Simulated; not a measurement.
System: Ga₂O₃.

Calculation: relaxed lattice of one prototype by several density functionals, zero stress, symmetry kept, spin-unpolarised plane waves.

```
            setting     value
          prototype  corundum
      atoms in cell        10
periodic directions         3
```

Predict the volume per atom by functional. The cases: r2SCAN; PBE; PBEsol; LDA.

The least value, 9.412 Å³, is that of LDA, and the largest, 10.060 Å³, that of PBE. In rising order: LDA (9.412), r2SCAN (9.641), PBEsol (9.708), PBE (10.060), in Å³. The lattice constant a, in Å, is 4.985 for r2SCAN, 5.058 for PBE, 5.000 for PBEsol and 4.950 for LDA. The lattice constant c, in Å, is 13.442 for r2SCAN, 13.623 for PBE, 13.449 for PBEsol and 13.306 for LDA.

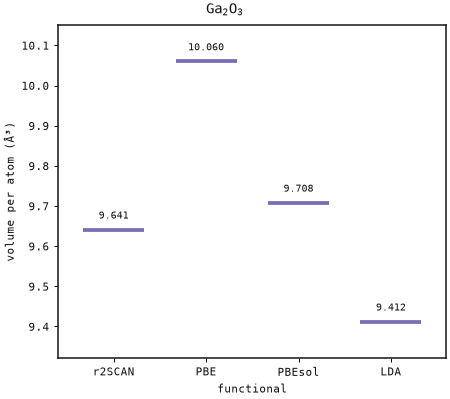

Time and hardware: 4 timed runs behind this (inputs of 10 atoms) took 11 to 16 s of wall time each, on 4 threads of Intel Xeon 6975P-C (Granite Rapids). The hosts were shared, and the program was a development build.
